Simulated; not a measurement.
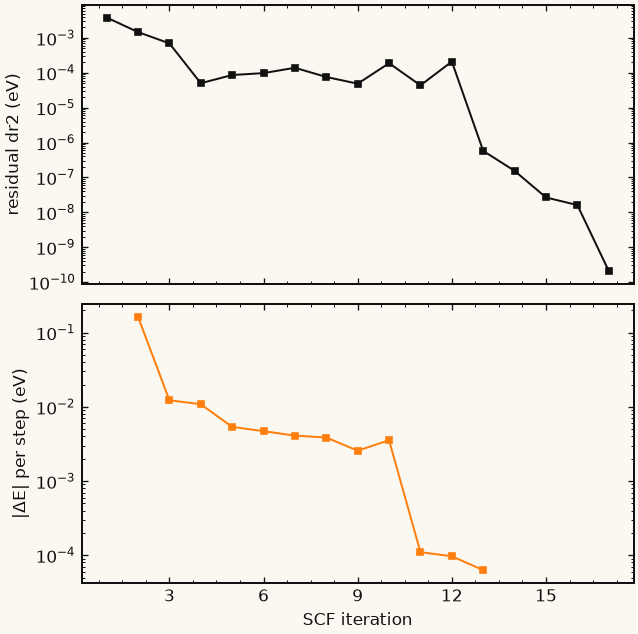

The plot shows the SCF iterations of a calculation: density residual dr2, step-to-step change of the Harris–Foulkes energy. The run starts from the density of an earlier run. Energy differences below 3 × 10⁻⁶ eV aren't drawn. dr2 is the charge part; the magnetisation has a residual of its own.

The run: CuO (Fm-3m, 4 atoms in the cell), by DFT, PAW plane waves, PBE+U; cutoff 420 eV, 7×7×5 k-mesh, Gaussian smearing of 0.0337 eV, collinear spins, U = 2.74 eV on Cu d.

Question: How did this run end?

Answer: The run converged; it took 17 iterations. The residual falls unevenly and jumps up by a factor of two or more twice on the way down. The program keeps the magnetisation out of the quasi-Newton mixer until iteration 8 and then restarts the mixer with it. The program put off closing at iteration 15, as the moment had not settled.

Question: What is the residual at the start and at the end?

Answer: It starts near 4 × 10⁻³ and ends near 2 × 10⁻¹⁰ eV.

The run behind this (4 atoms in its input) took 36 s of wall time on one thread (processor not recorded). The program was a development build.
